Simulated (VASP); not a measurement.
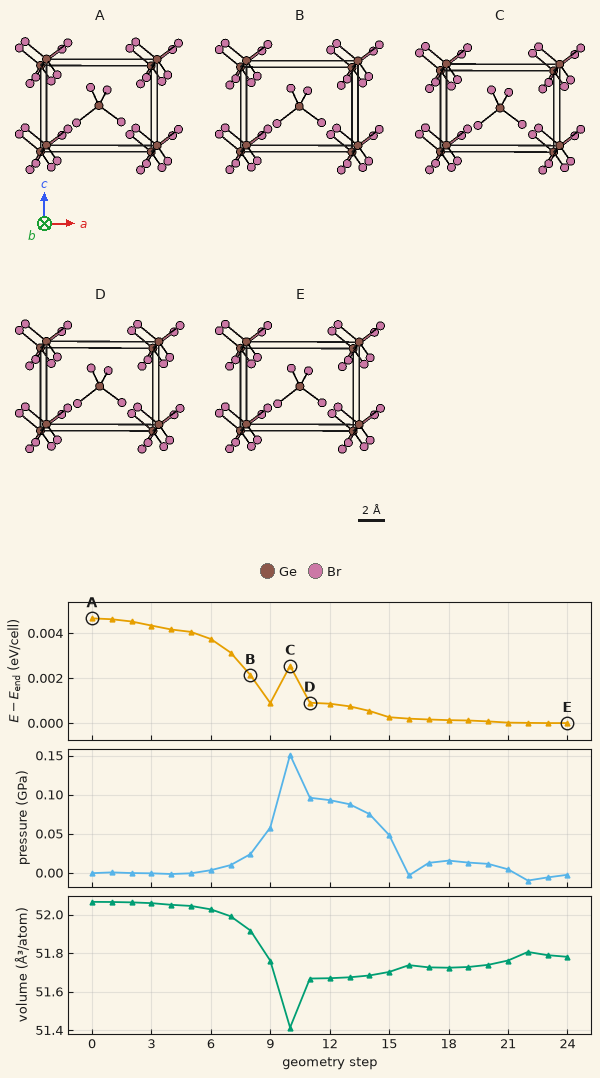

Frames of a relaxation of crystalline GeBr$_{4}$ (a generated structure, set up in P-42_1c), marked on the history of the run. A ball-and-stick model of the cell of the calculation, seen from a free direction.

The run lets cell and atoms move.

All numbers below come from Kohn-Sham DFT of a periodic cell, PBE, VASP PAW PBE potentials, recommended in VASP.

The input:
```
ALGO = Normal
EDIFF = 1E-7
EDIFFG = -0.005
ENCUT = 520
GGA = PE
IBRION = 2
ISIF = 3
ISMEAR = 0
KPAR = 4
LASPH = T
LCHARG = F
LREAL = F
LWAVE = F
NELM = 120
NSW = 60
POTIM = 0.3
PREC = Accurate
SIGMA = 0.03
```

Launched with:
```bash
cat potpaw_PBE.64/Ge_d/POTCAR potpaw_PBE.64/Br/POTCAR > POTCAR
mpirun -np 4 vasp_std > vasp.out
```

Question: Describe the path.

Answer: Over 24 geometry steps the energy falls by 4.7 meV per cell of the calculation. Largest force component: 0.0025 eV/Å at the start, 0.0037 eV/Å at the end. Pressure: 0.00 GPa at the start and 0.00 GPa at the end. The largest moves relative to the cell, 0.072 Å, are those of Br atoms. Ge stays in place. Cell: a = b 8.743 → 8.910 Å (+1.9 %), c 6.811 → 6.522 Å (−4.2 %). Volume −0.5 %. The space group stays P-42_1c (No. 114). From step 0 to 8: Br atoms move most (0.03 Å), volume −0.3 %, energy −2.5 meV per cell of the calculation. From step 8 to 10: Br atoms move most (0.07 Å), volume −1.0 %, energy +0.4 meV per cell of the calculation. From step 10 to 11: Br atoms move most (0.04 Å), volume +0.5 %, energy −1.6 meV per cell of the calculation. From step 11 to 24: volume +0.2 %, energy −0.9 meV per cell of the calculation.

```tsv
step	E − E(0), meV/atom	largest force component, eV/Å	pressure, GPa	volume, Å³/atom
0	0.00	0.0025	0.00	52.066
1	0.00	0.0029	0.00	52.065
2	-0.01	0.0043	0.00	52.063
3	-0.03	0.0069	0.00	52.059
4	-0.05	0.0118	0.00	52.051
5	-0.06	0.0117	0.00	52.045
6	-0.09	0.0120	0.00	52.027
7	-0.15	0.0124	0.01	51.991
8	-0.25	0.0137	0.02	51.917
9	-0.38	0.0218	0.06	51.761
10	-0.21	0.0632	0.15	51.414
11	-0.38	0.0376	0.10	51.668
12	-0.38	0.0367	0.09	51.670
13	-0.39	0.0343	0.09	51.674
14	-0.41	0.0295	0.08	51.684
15	-0.44	0.0201	0.05	51.702
16	-0.45	0.0095	0.00	51.737
17	-0.45	0.0082	0.01	51.726
18	-0.45	0.0090	0.02	51.724
19	-0.45	0.0084	0.01	51.728
20	-0.46	0.0065	0.01	51.739
21	-0.46	0.0044	0.00	51.761
22	-0.46	0.0045	-0.01	51.806
23	-0.47	0.0038	-0.01	51.789
24	-0.47	0.0037	0.00	51.781
```

Limits of the set-up: without a dispersion correction the spacing of layers or molecules that only dispersion holds together is unreliable.

The PBE cell relaxation behind this (10 atoms in its input) took 24 min of wall time on 4 MPI ranks of Intel Xeon 6975P-C (Granite Rapids). The host was shared with other jobs.
